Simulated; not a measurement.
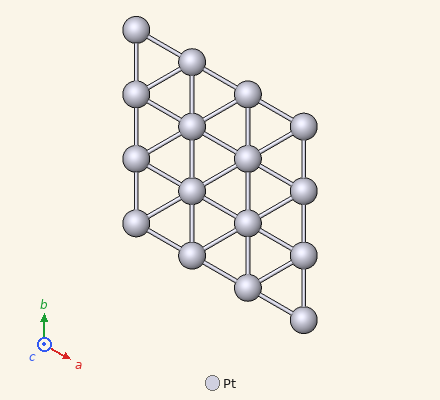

The structure, seen along [001]; the drawing may span several cells.

Given this structure, the geometry relaxed with the program, DFT PBEsol, scalar-relativistic, plane waves, PAW; the starting structure was generated, so it need not be a known form of this composition, written in its standard cell:

Space group P6/mmm (No. 191). a = 2.654 Å, b = 2.654 Å, c = 2.651 Å, α = 90.00°, β = 90.00°, γ = 120.00°
```csv
atom,site,symmetry,x,y,z
Pt,1a,6/mmm,0.0000,0.0000,0.0000
```

Question: What does the kinematic electron diffraction pattern along [001] look like at 300 kV (B = 0.5 Å²)?

Answer: The spots form a hexagonal net with both shortest vectors at d = 2.30 Å, 60.0° apart. They are 1 -1 0 and 1 0 0. The pattern has symmetry 6mm. No reflection of this zone is absent.

Strongest reflections with d > 0.80 Å, one of each family (|F|² from tabulated Gaussian fits of the electron scattering factors, times a small damping for the curvature of the Ewald sphere):

```csv
hkl,d (Å),I (strongest = 100)
1 0 0,2.299,100
2 -1 0,1.327,36
2 0 0,1.149,25
3 -1 0,0.869,11
```

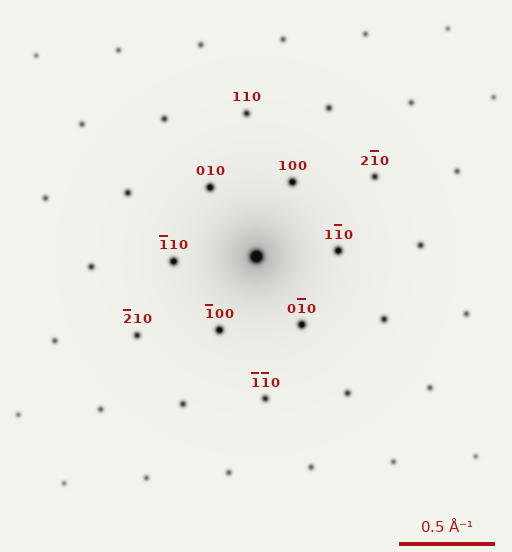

Calculated pattern, seen from the source side with [001] pointing towards the source.

Run time: the PBEsol cell relaxation behind this took 32 s of wall time on one thread (processor not recorded). The program was a development build.
